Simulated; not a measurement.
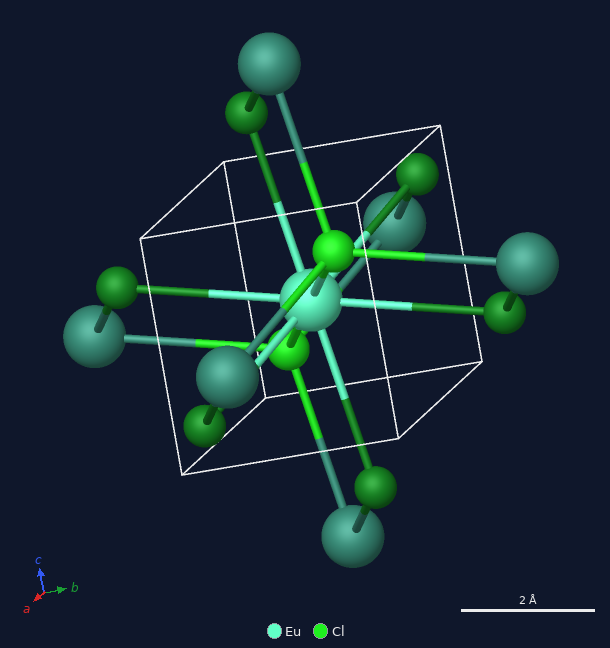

Ball-and-stick drawing of the structure, looking slightly off an axis. The wireframe shows the simulation cell. The bonded neighbours beyond the faces are included, in fainter colours.

```xyz
3
Lattice="0.0000 3.4954 3.4954 3.4954 0.0000 3.4954 3.4954 3.4954 0.0000" Properties=species:S:1:pos:R:3 pbc="T T T"
Eu    3.4954    3.4954    3.4954
Cl    1.7477    1.7477    1.7477
Cl    5.2432    5.2432    5.2432
```

Setup: DFT PBE, scalar-relativistic, plane waves, PAW; plane waves up to 420 eV, 8×8×8 k-points, Gaussian smearing of 0.02 eV, collinear spins. The state is ferromagnetic.

Question: State the Bader charges by element.

Answer: Eu +1.58 e; Cl -0.79 e.

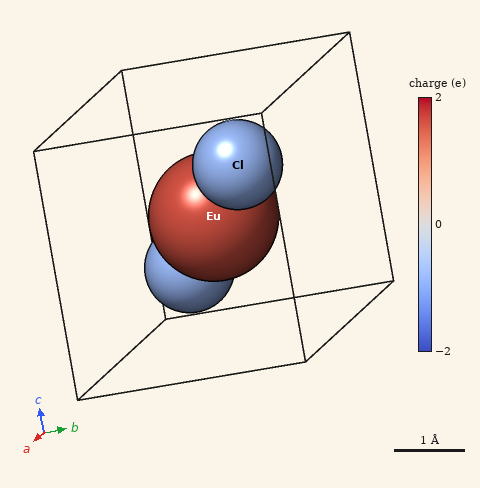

The atoms coloured by those charges.

The model was built from a random cell made by a generator, so it need not be a real form of the compound. Earlier steps of the study may have refined or changed the cell and positions. It was the input of a calculation with the program.

Time and hardware: the run behind this (3 atoms in its input, 2 SCF iterations) needed 31 s on one thread of Arm Neoverse V1, with a peak memory of 0.43 GiB. Command: `dft run input.yaml --threads 1 --pin off --max-ram 2048MiB --backend cpu --events-out ev --progress --plain --runs-dir out`. The host was shared, and the program was a development build.
